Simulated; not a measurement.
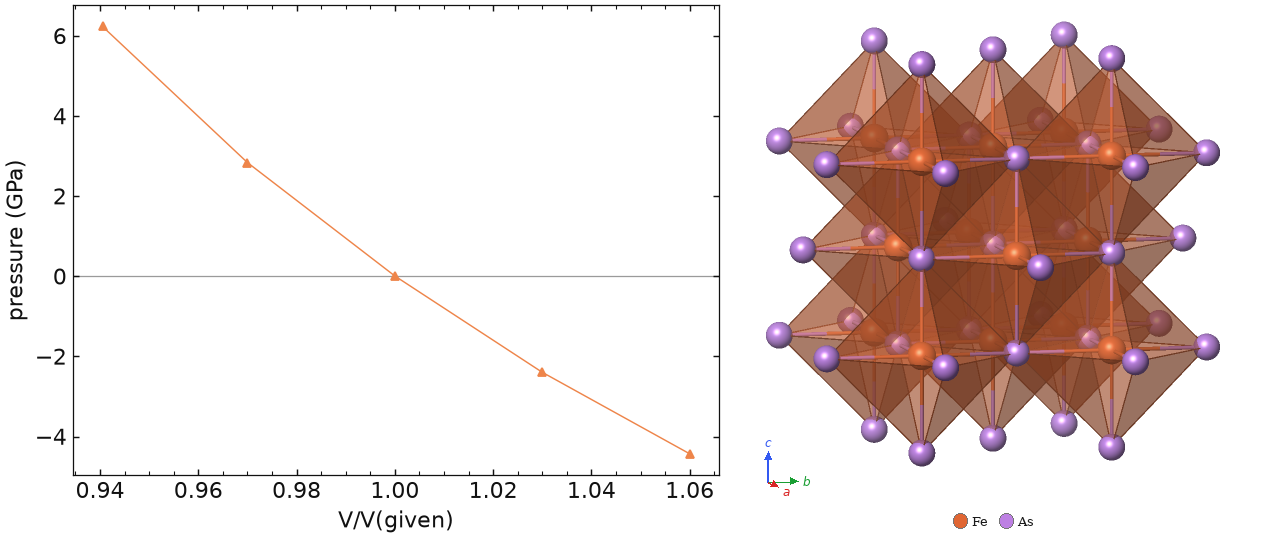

Plotted: pressure against V/V(given) for FeAs, space group Fm-3m (No. 225) (cell built by us, not taken from a database). The conventional cell is drawn beside the plot.

The given structure:
```xyz
2
Lattice="0.0000 2.4914 2.4914 2.4914 0.0000 2.4914 2.4914 2.4914 0.0000" Properties=species:S:1:pos:R:3 pbc="T T T"
Fe    0.0000    0.0000    0.0000
As    2.4914    2.4914    2.4914
```

Calculation: periodic Kohn-Sham DFT of a crystal at fixed atoms, scaled to the stated factor times the given cell; pressure positive in compression. Level: PBE, collinear spin. The state reached is ferromagnetic.

| setting | value |
| --- | --- |
| method | frozen-core PAW |
| relativity | scalar |
| k mesh | 15×15×15 |
| occupations | Fermi–Dirac |
| smearing width | 0.05 eV |
| wave cutoff | 420 eV |
| PAW set | soft_2 |

V(given) is 15.46 Å³/atom.

From this curve and the settings, what does the calculation give for the cell moment at the same points?

The cell moment rises from 2.140 μB at V/V(given) 0.941 to 2.656 μB at 1.060.

| V/V(given) | cell moment (μB) |
| --- | --- |
| 0.941 | 2.140 |
| 0.970 | 2.274 |
| 1.000 | 2.409 |
| 1.030 | 2.535 |
| 1.060 | 2.656 |

Keep in mind: the moment on Fe can depend on the start.

Run times: 5 timed runs behind this (inputs of 2 atoms) took 19 to 52 s of wall time each (median 21 s), on one thread (processor not recorded). The program was a development build.
